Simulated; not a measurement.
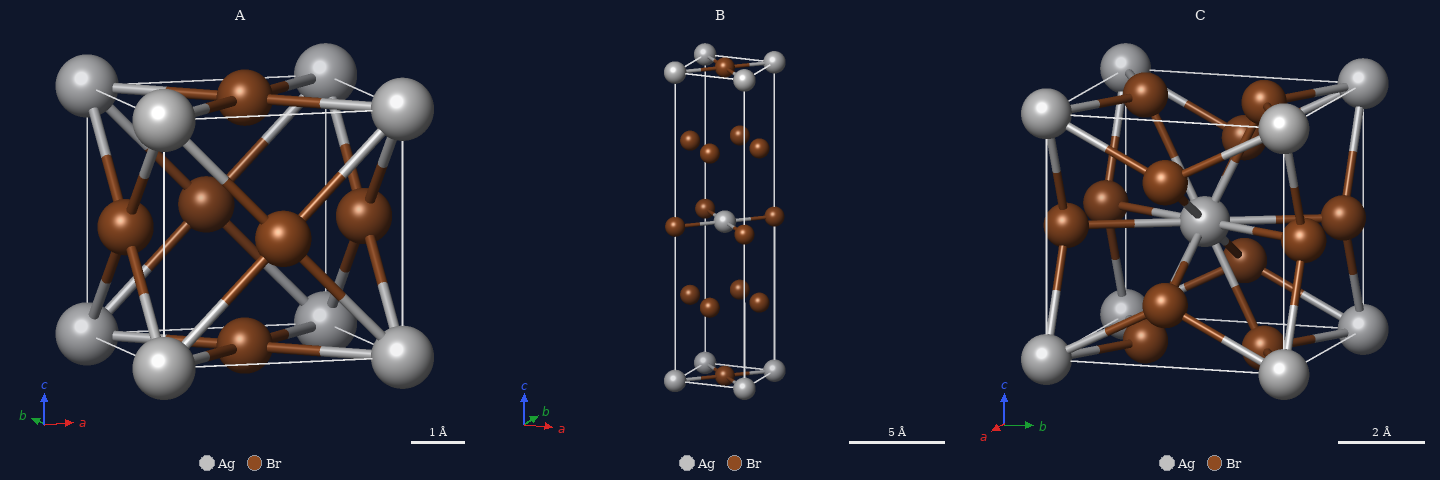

Three structures of AgBr₃, each relaxed to rest (conventional cells in solid outline, small ones repeated, each panel with its own scale). Method: DFT PBE, scalar-relativistic, plane waves, PAW, without spin polarisation.

> Give the type and space group of each panel.

A: Cu₃Au (L1₂) type, Pm-3m; B: 8 atoms a cell on a body-centred tetragonal lattice, I4/mmm; C: Cr₃Si (A15) type, Pm-3n.

> Rank them by energy, lowest first.

B, then C (+211 meV/atom) and A (+423 meV/atom), energies at zero smearing.

> Collect the results in a table.

| panel | structure | E − E(lowest) (meV/atom) | volume (Å³/atom) | gap (eV) |
| --- | --- | --- | --- | --- |
| B | I4/mmm | 0 | 33.9 | metal |
| C | Pm-3n | 211 | 25.3 | metal |
| A | Pm-3m | 423 | 26.5 | metal |

Some of these may be structure types tried for this composition rather than known phases, and the most stable form need not be among them. Gaps are taken on the k-mesh, the band path or extra points of each run.

Timing: 3 timed runs behind this (PBE cell relaxation; inputs of 4 to 8 atoms) took 18 s to 17 min of wall time each, on one thread of Arm Neoverse V1. The hosts were shared, so the times are rough. The program was a development build.
